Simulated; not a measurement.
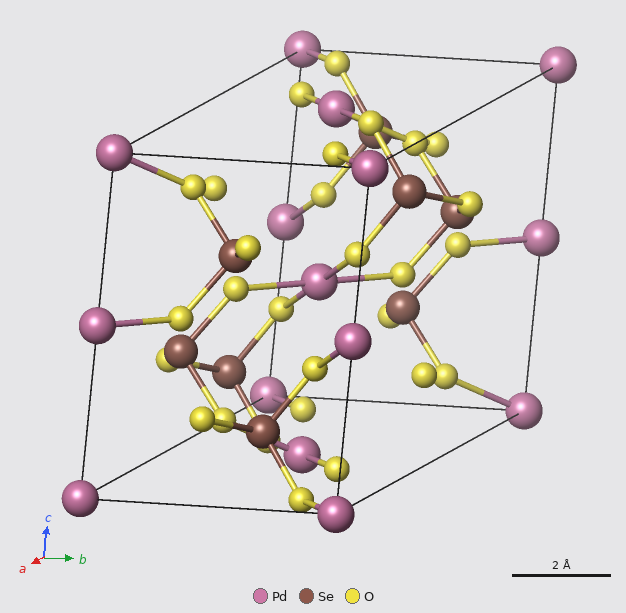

This ball-and-stick model is shown slightly off an axis. The box is the conventional unit cell; atoms on or close to its faces, edges and corners are drawn wherever they repeat.

Cell constants: a = 12.20 Å, b = 5.55 Å, c = 7.20 Å, α = 90.00°, β = 107.90°, γ = 90.00°.

The composition is PdSe2O5.

Question: Identify the Bravais lattice.

Answer: Base-centred monoclinic.

Question: Which atoms are bonded to Se?

Answer: Each Se has three O in a trigonal pyramidal arrangement at about 1.7 to 1.8 Å.

Question: What is Pd bonded to?

Answer: Four O in a distorted square planar arrangement at about 2.0 Å.

The initial geometry was a measured structure from the Crystallography Open Database. Earlier steps of the study may have refined or changed the cell and positions. It was run through an electronic-structure code as a DFT input.

The run behind this (32 atoms in its input) took 18 min (wall time) on 4 threads of Intel Xeon at 2.7 GHz, with a peak memory of 3.1 GiB. The host was shared, and the program was a development build.
